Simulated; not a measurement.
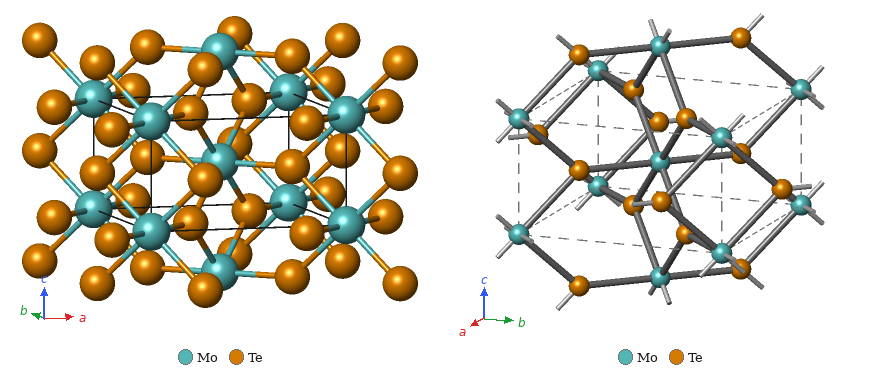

Left: the structure. Right: its underlying net. Nodes are coloured by element. Edges to nodes outside the piece are drawn as stubs.

The compound is Te₂Mo (space group P4_2/mnm, No. 136), taken as the input geometry of an electronic-structure calculation (not necessarily at equilibrium); the starting structure was generated, so it need not be a known form of this composition.

Bonds are taken as Mo–Te below 3 Å; no other contact counts. Simplification: prune 0- and 1-connected atoms, fold 2-connected ones into links.

The result is a binodal (3,6)-connected, three-periodic net: Te is a 3-connected node; Mo is a 6-connected node, in the ratio 2:1. It is the rtl net, known from rutile. It is a single net, without interpenetration.

```tsv
node	links	point symbol	coordination sequence
Te	3	4·6²	3 14 19 62 51 144
Mo	6	4²·6¹⁰·8³	6 10 38 34 102 74
```

Time and hardware: the PBE single point behind this (6 atoms in its input) took 6.4 s (wall time) on 4 threads of Arm Neoverse N1, with a peak memory of 0.58 GiB. The host was shared, so the time is rough. The program was a development build.
